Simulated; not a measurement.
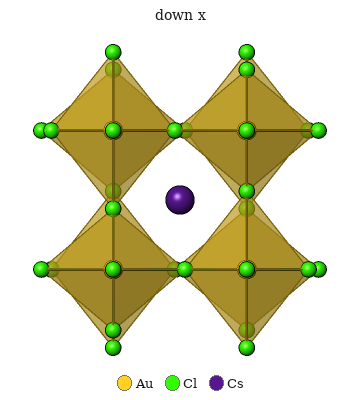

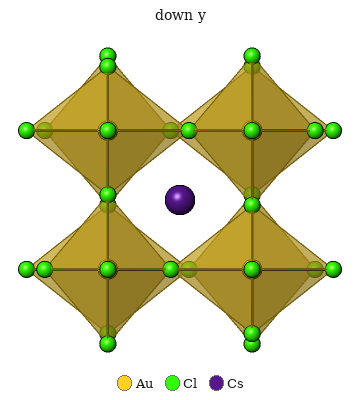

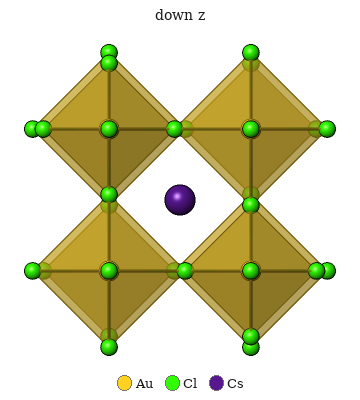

Blocks of 2 × 2 × 2 octahedra, seen down the three pseudocubic axes x, y and z (centre-to-centre directions).

CsAuCl3. Coordinates: the geometry relaxed with DFT, PAW plane waves, lda; the starting structure was generated, so it need not be a known form of this composition.

**Which atoms centre the octahedra, which link them, and which fill the cavities?**

Au at the centres, Cl at the shared corners, Cs in the cavities: a perovskite-type framework of corner-sharing octahedra.

**Are the octahedra tilted?**

The octahedra are not tilted (under 0.5° about every axis): a0a0a0.

**What are the Au–Cl–Au angles?**

Au–Cl–Au angles along x: 180.0°; along y: 180.0°; along z: 180.0°.

The run behind this (10 atoms in its input) took 1.8 min of wall time on 2 threads of Intel Xeon Platinum 8488C (Sapphire Rapids). The host was shared with other jobs. The program was a development build.
